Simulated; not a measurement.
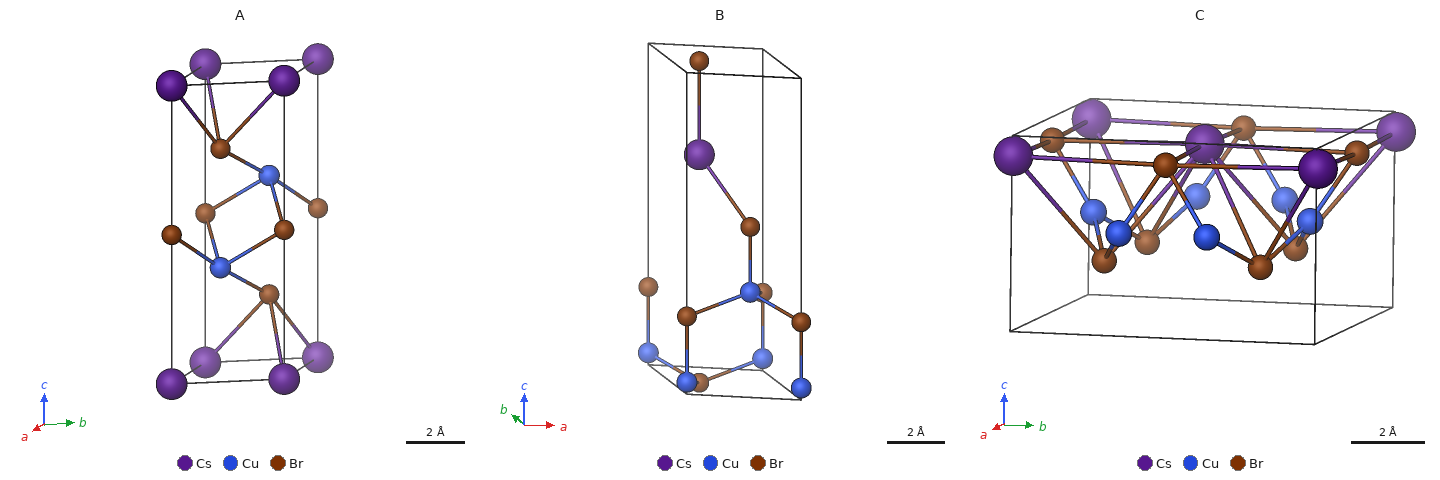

Three structures of CsCu₂Br₃, each relaxed to rest (conventional cells in solid outline, small ones repeated, each panel with its own scale). Method: DFT, PBEsol, plane waves, PAW, without spin polarisation.

**What are the structures shown?**

A: 6 atoms a cell on a primitive hexagonal lattice, P-3m1; B: 6 atoms a cell on a primitive hexagonal lattice, P3m1; C: 12 atoms a cell on a base-centred monoclinic lattice, Cm.

**Which of these is lowest in energy, and how far above it do the others lie?**

C, then B (+159 meV/atom) and A (+204 meV/atom), energies at zero smearing.

**Collect the results in a table.**

| panel | structure | E − E(lowest) (meV/atom) | volume (Å³/atom) | gap (eV) |
| --- | --- | --- | --- | --- |
| C | Cm | 0 | 30.2 | 1.12 |
| B | P3m1 | 159 | 29.1 | 0.38 |
| A | P-3m1 | 204 | 24.3 | 0.66 |

Some of these may be structure types tried for this composition rather than known phases, and the most stable form need not be among them. Gaps are taken on the k-mesh, the band path or extra points of each run.

Run times: 3 timed runs behind this (PBEsol relaxation; inputs of 6 atoms) took 45 s to 13 min of wall time each, on 2 threads of Arm Neoverse V1. Launch command: `dft run input.yaml --threads 2 --pin off --max-ram 2211MiB --backend cpu --events-out ev --progress --plain --runs-dir out`. The hosts were shared, so the times are rough. The program was a development build.
